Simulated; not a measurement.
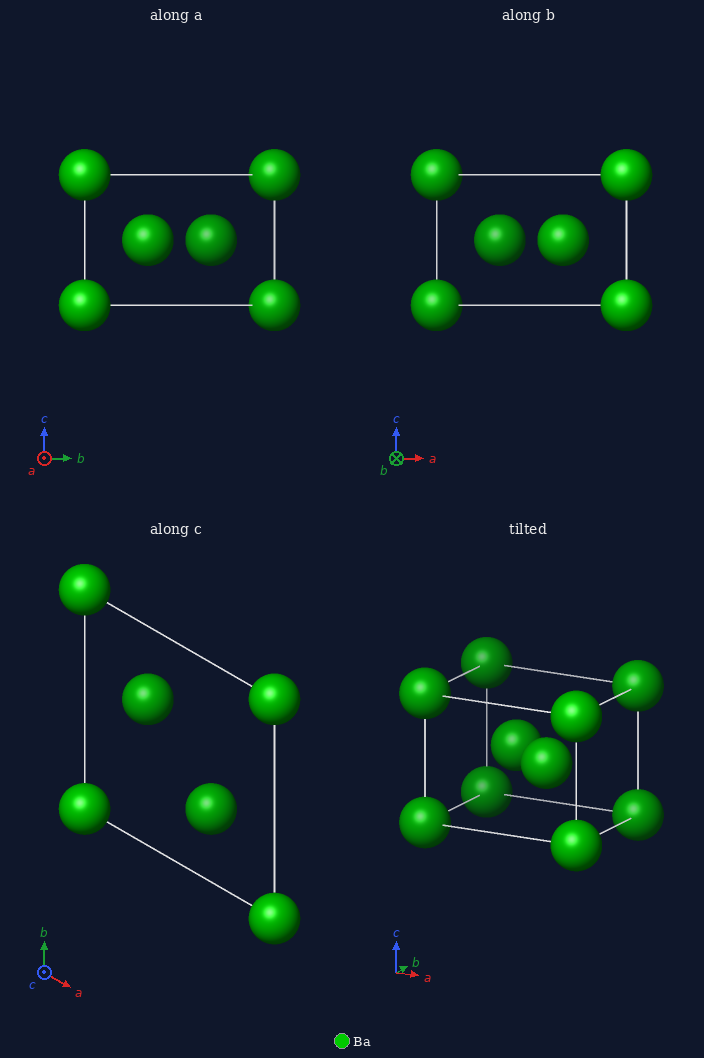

Crystal structure, spheres-only style, seen along the a axis, along the b axis, along the c axis and slightly off an axis. One conventional unit cell is framed, with atoms on its boundary repeated.

Lattice parameters: a = 7.1703 Å, b = 7.1703 Å, c = 4.2678 Å, α = 90.000°, β = 90.000°, γ = 120.000°.

Put the structure into a CIF in P1 with every atom of the cell.

```cif
data_structure
_symmetry_space_group_name_H-M 'P 1'
_symmetry_Int_Tables_number 1
_cell_length_a 7.1703
_cell_length_b 7.1703
_cell_length_c 4.2678
_cell_angle_alpha 90.000
_cell_angle_beta 90.000
_cell_angle_gamma 120.000
_cell_volume 190.03
loop_
_atom_site_label
_atom_site_type_symbol
_atom_site_fract_x
_atom_site_fract_y
_atom_site_fract_z
_atom_site_occupancy
Ba1 Ba 0.0000 0.0000 0.0000 1
Ba2 Ba 0.3333 0.6667 0.5000 1
Ba3 Ba 0.6667 0.3333 0.5000 1
```

The structure comes from a structure type filled with this element by a generator (whether the element takes this form wasn't checked). Earlier steps of the study may have refined or changed the cell and positions. It was the input of a calculation with the program.

Run time: the PBEsol equation of state behind this (3 atoms in its input) took 7.4 s of wall time on 2 threads (processor not recorded). The program was a development build.
